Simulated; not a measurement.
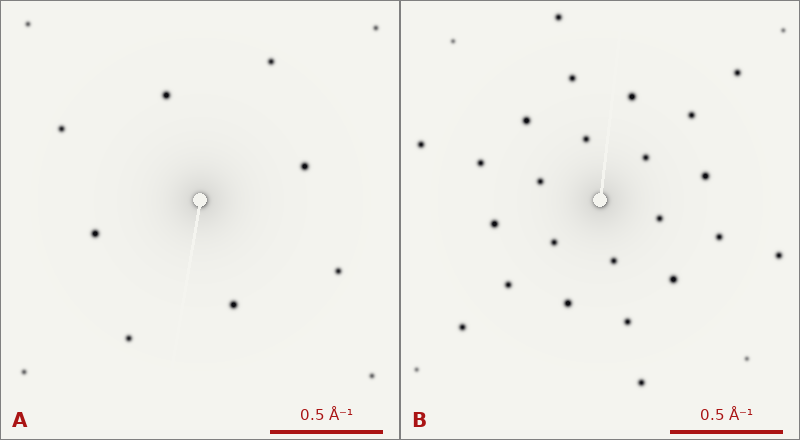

Kinematic electron diffraction patterns (120 kV, B = 0.5 Å², same scale, each along a low-index zone) of two structures of composition Al, each relaxed at zero pressure with DFT PBE, scalar-relativistic, plane waves, PAW.

The structures (standard cells):
1. Fm-3m (No. 225), a = 4.040 Å, 4 atoms; generated start, possibly hypothetical
2. R-3m (No. 166), a = 7.118 Å, c = 19.428 Å (hexagonal axes), 36 atoms; generated start, possibly hypothetical

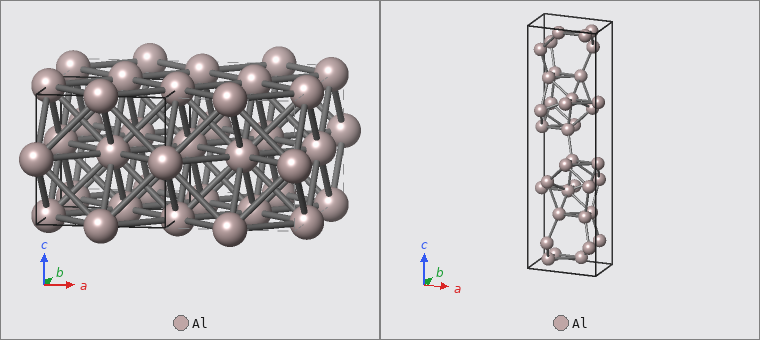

Drawings of the structures 1 to 2, from left to right (each may span several cells).

Question: Which pattern belongs to which structure, and along which zone?

Answer: A is structure 1 along [001] or an equivalent direction: square net of 2 0 0 at d = 2.02 Å and 0 2 0 at d = 2.02 Å, 90.0° apart. B is structure 2 along [001]: hexagonal net of 2 -1 0 at d = 3.56 Å and 1 1 0 at d = 3.56 Å, 60.0° apart (some points of this net are extinct or too weak to see).

Question: Rank the structures by their computed energy.

Answer: Structure 1 (Fm-3m, 16.48 Å³ an atom) is the lowest of these; structure 2 (R-3m, 23.68 Å³ an atom) lies about 260 meV an atom higher. These are static energies at 0 K; other structures, not shown, may lie lower still.

Cost: of two timed runs behind this (PBE cell relaxation), the shorter took 32 s of wall time and the longer 79 s, on one thread (processor not recorded). The program was a development build.
